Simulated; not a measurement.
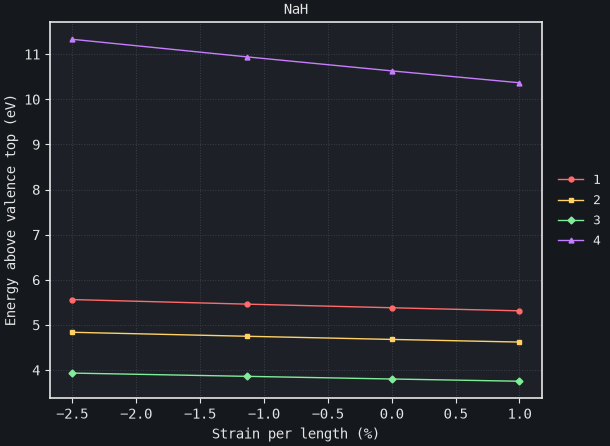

Lowest conduction level at each named k point, counted from the valence-band top at W. The names follow the standardised cell of this lattice; in reduced coordinates of the cell that was run, L is (0.5, 0.5, 0.5), X is (0.5, 0, 0.5), U is (0.625, 0.25, 0.625) and W is (0.5, 0.25, 0.75). The curves are numbered.

System: rocksalt NaH, space group Fm-3m, 2 atoms in the primitive cell, relaxed with r2SCAN; unstrained, cubic a = 4.795 Å. All lengths are scaled by the strain listed; symmetry fixes the atoms. Points keep the names and reduced coordinates of the unstrained primitive cell. Computed with an electronic-structure code: PBE, built-in PAW set, no spin polarisation, no spin-orbit coupling, 10×10×10 k mesh, 420 eV cutoff.

Which curve belongs to which k point: L, U, X and Γ?

Answer. 1 is U; 2 is X; 3 is L; 4 is Γ. L falls by 0.18 eV, X falls by 0.22 eV, U falls by 0.25 eV and Γ falls by 0.96 eV.

Which of these conduction levels is lowest, and does that change?

Answer. The lowest is the one at L, over the whole range, so among these points the gap stays indirect.

LDA, GGA and most meta-GGA functionals understate gaps.

Timing: 4 timed runs behind this (PBE single point; inputs of 2 atoms) took 0.47 to 0.94 s of wall time each, on 2 to 4 threads of Arm Neoverse V1 (where recorded). Some hosts were shared with other jobs. The program was a development build.
